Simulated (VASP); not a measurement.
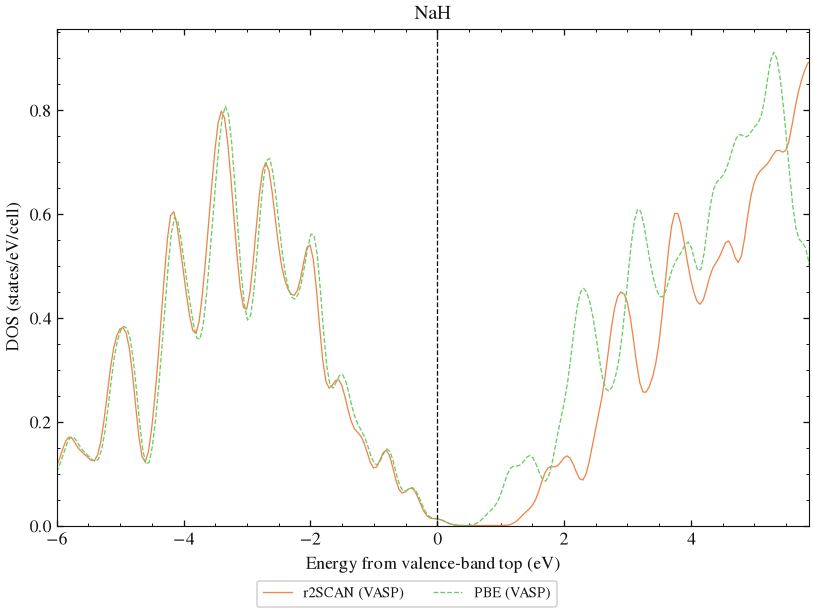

Total densities of states of NaH, space group P4/mmm, 2 atoms in the cell, CsCl type, uniaxial (z) strain −4.7%, by two methods on the same cell. The curves are built from the levels of the k mesh with Gaussians 0.3 eV wide, which also blur the band edges. Each is counted from its own valence-band top.

**What changes from one method to the other?**

r2SCAN (VASP) gives a gap of 1.44 eV and PBE (VASP) gives a gap of 0.86 eV.

Settings. r2SCAN (VASP): DFT, r2SCAN, plane waves, PAW, 8×8×8 k mesh, 520 eV cutoff (VASP). PBE (VASP): DFT, PBE, plane waves, PAW, 8×8×8 k mesh, 520 eV cutoff, Fermi-Dirac smearing of 0.02 eV (VASP 6.6.1).

Wall-clock times with 2 atoms in the input: PBE single point, 9.1 s; r2SCAN single point, 41 s. They ran on one MPI rank of Intel Xeon Platinum 8488C. This isn't a like-for-like benchmark. The hosts were shared, so the times are rough.
